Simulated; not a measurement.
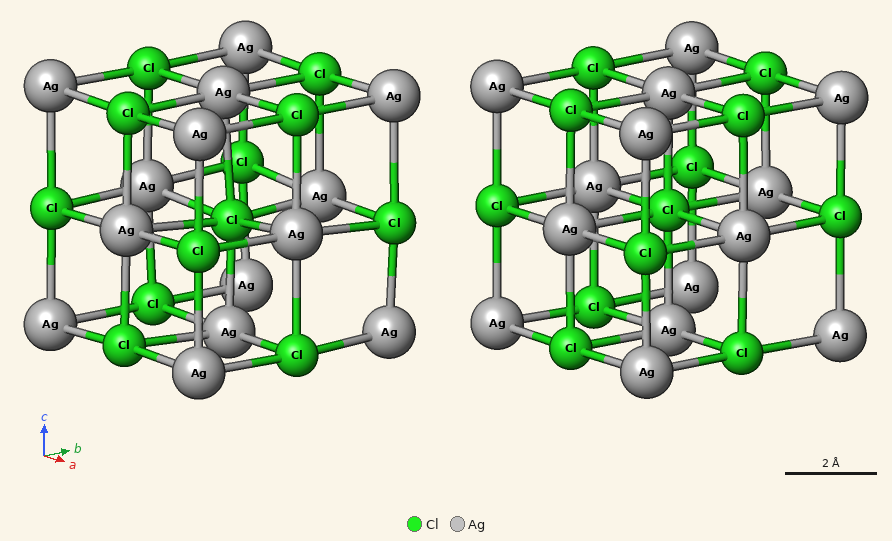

Two geometries of a defect cell of composition Cl31Ag32 (cell charge +1), drawn at one scale. One is the start of a relaxation, the other its converged end. The picture is a ball-and-stick view of the atoms within 5.0 Å of the atom that moves most (axes of the cell of the calculation (origin shifted)), seen from a free direction.

The calculation used DFT, PBEsol, PAW, plane waves. Settings: plane-wave cutoff 420 eV; k-point mesh 1 × 1 × 1; mesh shifted by (0.25, 0.25, 0.25); no spin polarisation; atoms relaxed in a fixed cell; force threshold 0.03 eV/Å; at most 80 steps.

**Which of the two is the end point?**

The left one is the relaxed one. After 4 geometry steps the energy has fallen by 0.403 eV per cell of the calculation. The largest force component goes from 0.37 to 0.026 eV/Å. The atom that moves furthest is a Cl atom (0.38 Å along [0 1 −1]). Largest moves by element: Cl 0.38 Å, Ag 0.16 Å. The lattice vectors keep their values. Some distances before and after: Ag–Cl 2.686 → 2.979 Å, Ag–Cl 2.743 → 2.519 Å, Ag–Cl 2.753 → 2.974 Å, Ag–Cl 2.691 → 2.905 Å. Among the angles between lasting bonds that change: Ag–Cl–Ag 179.3° → 162.9°, Ag–Cl–Ag 90.2° → 80.8°, Ag–Cl–Ag 89.3° → 97.1°. Cost: 5.6 s on 1 × NVIDIA GB200 with 8 threads of Arm Neoverse-V2, peak memory 2 GiB.

Limits of the set-up: the cell is charged, on a uniform background, and energies carry no finite-size correction.
